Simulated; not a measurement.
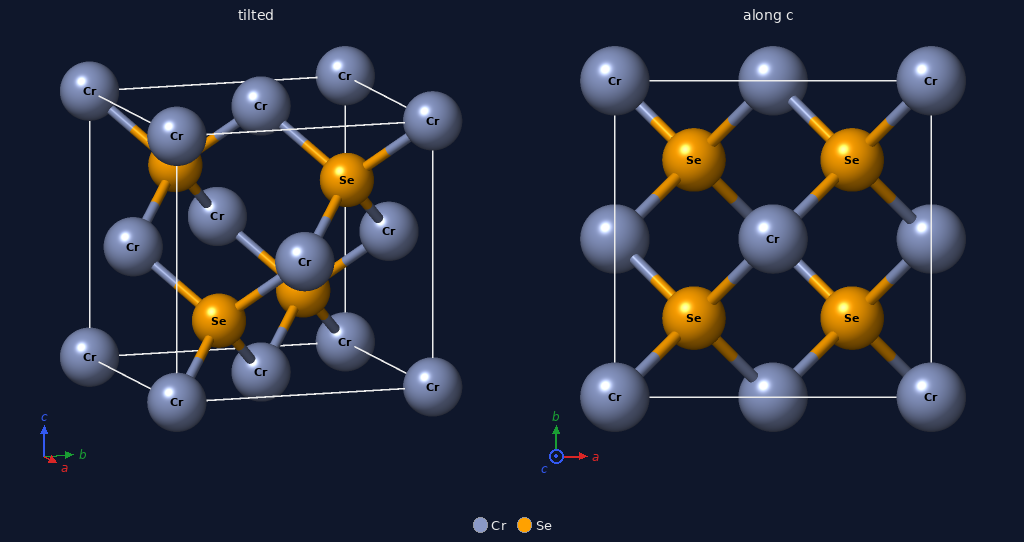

The image is a ball-and-stick drawing of a crystal, viewed slightly off an axis and along the c axis. The frame is the conventional unit cell; atoms at its boundary are shown with their periodic copies. Cell: a = 5.30 Å, b = 5.30 Å, c = 5.30 Å, α = 90.00°, β = 90.00°, γ = 90.00°.

The structure is a generated cell, made by putting these elements into a known structure type (the compound may or may not exist in this form); no relaxation was done. It was the input of a calculation with the program.

**Describe the arrangement of the atoms.**

Its composition is CrSe. The symmetry is that of F-43m (No. 216), on a face-centred cubic lattice. The structure is of the kind named zinc blende (sphalerite type). In the cell are 4 Cr, 4 Se, which makes 4 formula units. Cr is coordinated by four Se in a tetrahedral arrangement at about 2.3 Å. Each Se is bonded to four Cr in a tetrahedral arrangement at about 2.3 Å. The bonds build a three-dimensional framework.

Results below were computed with an electronic-structure code, DFT, PAW plane waves, PBEsol, spin-orbit; the settings were a plane-wave cutoff of 420 eV, k-points about 0.19 Å⁻¹ apart, Fermi-Dirac smearing of 0.1 eV, no moments seeded, so the run stays non-magnetic, spinor wavefunctions.

**What is the electronic character?**

A metal: bands cross the Fermi level.

**What net charge does each kind of atom have (Bader)?**

Cr +0.84 e; Se -0.84 e.

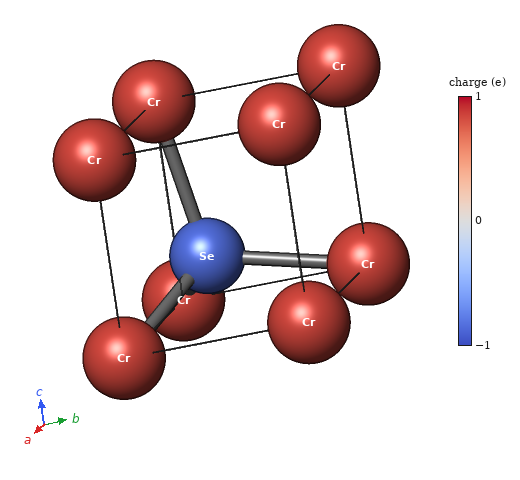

The atoms coloured by those charges. The run's cell of 2 atoms is drawn, so axes and origin can differ from the first picture.

**Do the forces and the stress vanish for this geometry?**

No. All forces vanish to within 0.01 eV/Å. The pressure is 3.0 GPa, so the cell would expand.

Run time: the run behind this (2 atoms in its input) needed 16 s of wall time on 2 threads (processor not recorded). The program was a development build.
